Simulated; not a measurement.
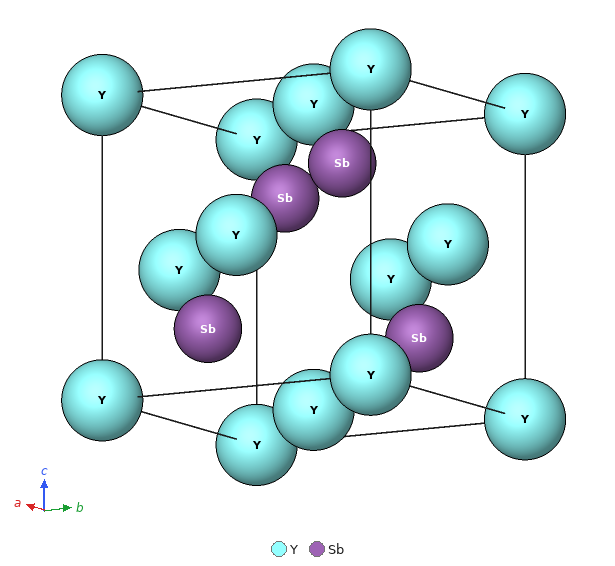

This spheres-only model is shown from a general direction. The edges of the conventional unit cell are marked.

YSb, space group F-43m (No. 216), a = 6.94 Å, b = 6.94 Å, c = 6.94 Å, α = 90.00°, β = 90.00°, γ = 90.00°.

Setup: G0W0 on PBE, plane waves, PAW; 420 eV cutoff, k-points about 0.39 Å⁻¹ apart, no spin polarisation.

**Predict the gap.**

A semiconductor with a GW gap of 2.20 eV on the k-mesh; by the Kohn–Sham levels that the GW step starts from, with a gap of 1.46 eV, direct.

The cell started as a structure type filled with these elements by a generator (whether the compound takes this form wasn't checked). Earlier steps of the study may have refined or changed the cell and positions. The program was used for an electronic-structure calculation on it.

The run behind this (2 atoms in its input) took 3.3 min on 2 threads (processor not recorded). Launch command: `dft run input.yaml --threads 2 --pin off --max-ram 3686MiB --backend cpu --events-out ev --progress --plain --runs-dir out`. The program was a development build.
